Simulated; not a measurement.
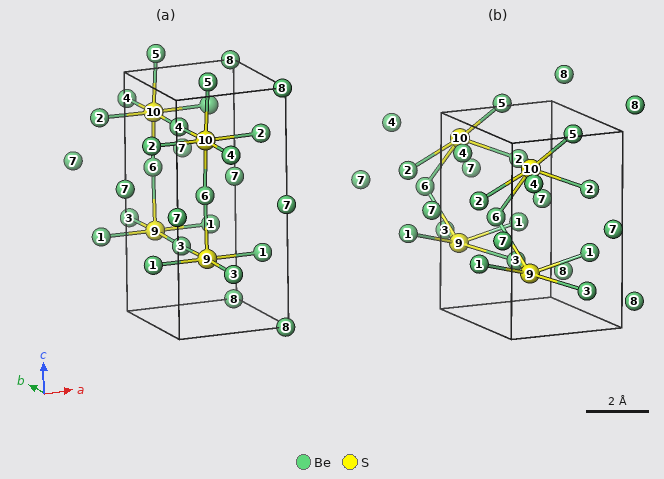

The structure of crystalline Be$_{4}$S (a generated structure, set up in P1) (coarse preliminary run) before (left) and after (right) a relaxation, at one scale.

Style: ball-and-stick. Shown: the cell of the calculation, repeated 1 × 2 × 1 with one cell outlined, from a free direction.

These are results of DFT PBE, scalar-relativistic, plane waves, PAW, not measurements.

Input
```yaml
crystal:
  lattice:
    - [3.9533068976, 0.0152069422, -0.028993673]
    - [0.0152069422, 4.0363474761, 0.0056600764]
    - [-0.057987346, 0.0113201527, 8.0852602481]
  atoms:
    - { symbol: Be, position: [0.0032003399, 0.4908240093, 0.2519742737] }
    - { symbol: Be, position: [0.0042011971, 0.4941674406, 0.7498726716] }
    - { symbol: Be, position: [0.5014445831, 0.9973853364, 0.2451782314] }
    - { symbol: Be, position: [0.4939744381, 0.998283233, 0.7442451006] }
    - { symbol: Be, position: [0.5189735934, 0.4775681587, -0.0072897929] }
    - { symbol: Be, position: [0.4992456124, 0.5231122365, 0.5129558062] }
    - { symbol: Be, position: [-0.0017382766, 0.0044356069, 0.5095516046] }
    - { symbol: Be, position: [-0.0162508969, 0.022453101, -0.0043199152] }
    - { symbol: S, position: [0.4993408645, 0.496911701, 0.2509385854] }
    - { symbol: S, position: [0.497608545, 0.4948591766, 0.7468934345] }
basis:
  ecutwfc: 420
kpoints:
  mp_grid: { grid: [6, 6, 4] }
hamiltonian:
  xc: pbe
scf:
  occupations: { method: gaussian, width: 0.2 }
  lower_state_search: "off"
output:
  forces: true
  stress: true
  eigenvalues: true
relax:
  adjacent_minimum: "off"
  f_tol: 0.025
  max_steps: 60
  cell: { stress_tol: 0.25 }
```

Run as
```bash
dft run input.yaml --threads 1 --pin off --max-ram 2048MiB --backend cpu --events-out ev --progress --plain --runs-dir out
```

Question: What changed between the two?

Answer: The run was cut off at its time limit before the relaxation converged, so the last structure is only a point on the way. After 12 geometry steps the energy has fallen by 682 meV per atom. The largest force component goes from 1.7 to 0.49 eV/Å. The pressure goes from 0.49 to −0.75 GPa. The largest move relative to the cell is that of Be5, 1.45 Å roughly along [2 −3 0]. By element the largest moves are Be 1.45 Å, S 0.28 Å. Cell: a 3.953 → 3.851 Å (−2.6 %), b 4.036 → 4.753 Å (+17.8 %), c 8.085 → 6.648 Å (−17.8 %), α 89.8° → 91.2°, β 90.8° → 89.3°, γ 89.6° → 99.0°. Volume −6.9 %. Among the contacts that change: Be8–S9 3.470 → 2.231 Å, Be4–S10 2.032 → 2.903 Å, Be3–S9 2.017 → 2.833 Å, Be5–S10 1.989 → 2.296 Å. New near contacts form: Be8–S9 (3.47 → 2.23 Å). Near contacts open: Be4–S10 (2.03 → 2.90 Å). Bond angles that change, for instance: S9–Be5–S10 173.9° → 85.9°, S9–Be6–S10 173.7° → 106.4°, Be1–S9–Be1 178.5° → 127.7°. The space group stays P1 (No. 1).

The PBE cell relaxation behind this (10 atoms in its input) was stopped at its time limit after 7.1 min of wall time on one thread of Arm Neoverse V1, with a peak memory of 0.46 GiB. The host was shared with other jobs. The program was a development build.
